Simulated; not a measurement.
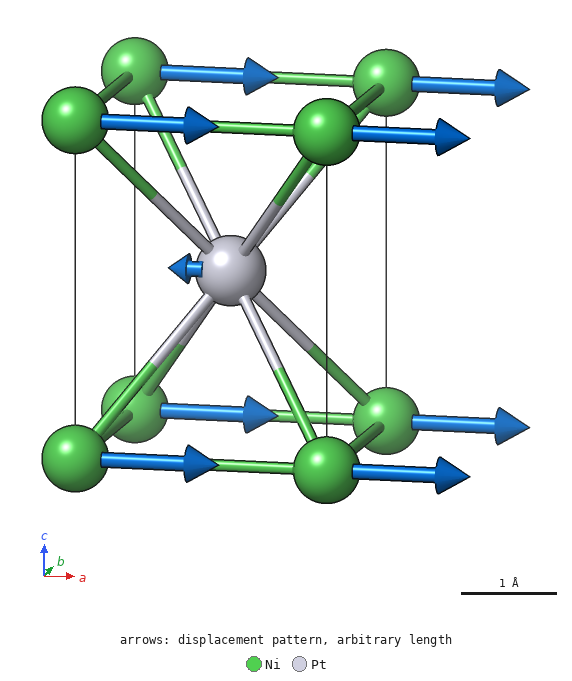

The lowest optical mode of solid NiPt (a generated structure), space group P4/mmm (No. 123), at the zone centre. The blue arrows are the displacements of the atoms (eigenvector over the root of the mass), of arbitrary overall length and sign. A ball-and-stick model of the cell of the calculation, seen slightly off an axis.

Method: DFT PBE, scalar-relativistic, plane waves, PAW.

Input file:
```yaml
crystal:
  lattice:
    - [2.7192001434, 0.0, 0.0]
    - [0.0, 2.7192001434, 0.0]
    - [0.0, 0.0, 3.6306958324]
  atoms:
    - { symbol: Ni, position: [0.0, 0.0, 0.0], spin: 0.83 }
    - { symbol: Pt, position: [0.5, 0.5, 0.5], spin: 0.37 }
basis:
  ecutwfc: 420
kpoints:
  mp_grid: { grid: [20, 20, 16] }
hamiltonian:
  xc: pbe
scf:
  occupations: { method: gaussian, width: 0.2 }
output:
  eigenvalues: true
  populations: true
magnetization:
  spin_polarized: true
phonons:
  method: dfpt
  eigenvectors: true
```

Command:
```bash
dft run input.yaml --threads 1 --pin off --max-ram 2560MiB --backend cpu --events-out ev --progress --plain --runs-dir out
```

The frequencies depend somewhat on the k-mesh and the smearing.

Question: Is the structure stable against all modes at this point?

Answer: Yes: this softest mode has a real frequency, and so have all others here. That speaks for this wave vector alone: the rest of the zone isn't judged here. This is the E_u mode (doubly degenerate; one member of the set is drawn) at 172 cm⁻¹, the lowest optical level, infrared-active by symmetry. The Ni sublattice moves against the Pt sublattice, along a; the kinetic energy is shared as Ni 77 %, Pt 23 %. In this calculation the crystal has no gap, so free carriers would screen its infrared response.

The PBE phonon run behind this took 9.9 min of wall time on one thread of Intel Xeon Gold 6455B (Sapphire Rapids), with a peak memory of 2.2 GiB. The host was shared with other jobs. The program was a development build.
